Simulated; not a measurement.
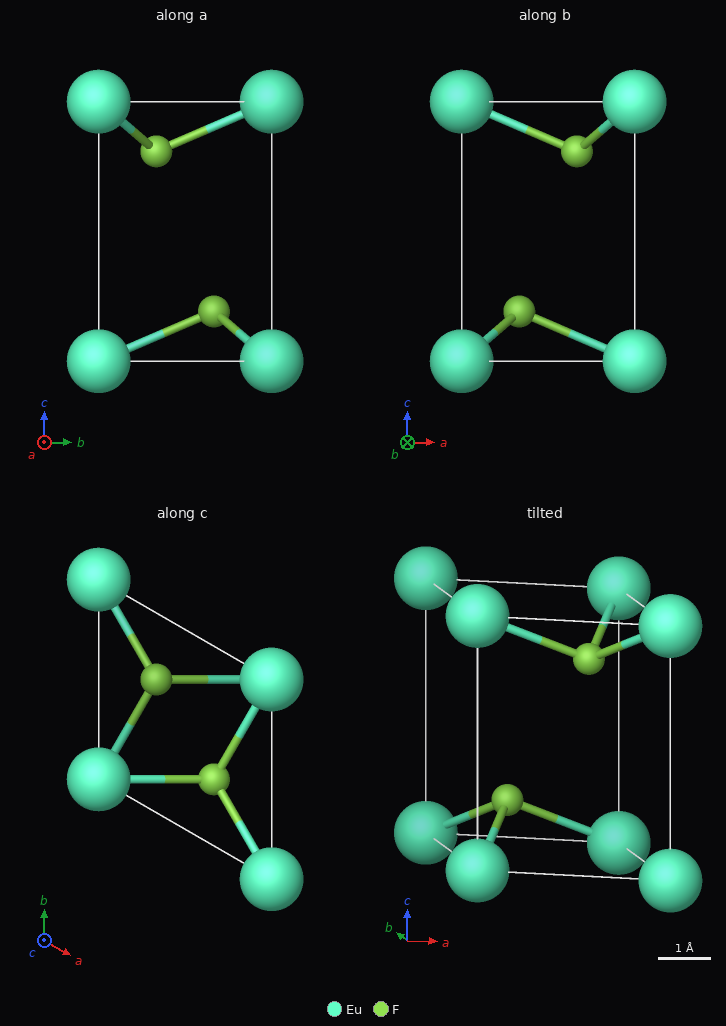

A ball-and-stick rendering, viewed along the a axis, along the b axis, along the c axis and slightly off an axis. The conventional unit cell is drawn as a box.

Lattice parameters: a = 3.907 Å, b = 3.907 Å, c = 5.078 Å, α = 90.00°, β = 90.00°, γ = 120.00°.

Q: Record the structure as a table of Wyckoff sites, with free fractional coordinates to two decimals.

A: Space group P-3m1 (No. 164).
```csv
atom,site,x,y,z
Eu,1a,0.00,0.00,0.00
F,2d,0.3333,0.6667,0.19
```

The cell started as a structure type filled with these elements by a generator (whether the compound takes this form wasn't checked). It was relaxed at fixed volume with DFT PBE, scalar-relativistic, plane waves, PAW.

Timing: the PBE fixed-volume relaxation behind this (3 atoms in its input) took 2.7 min of wall time on 2 threads (processor not recorded). The program was a development build.
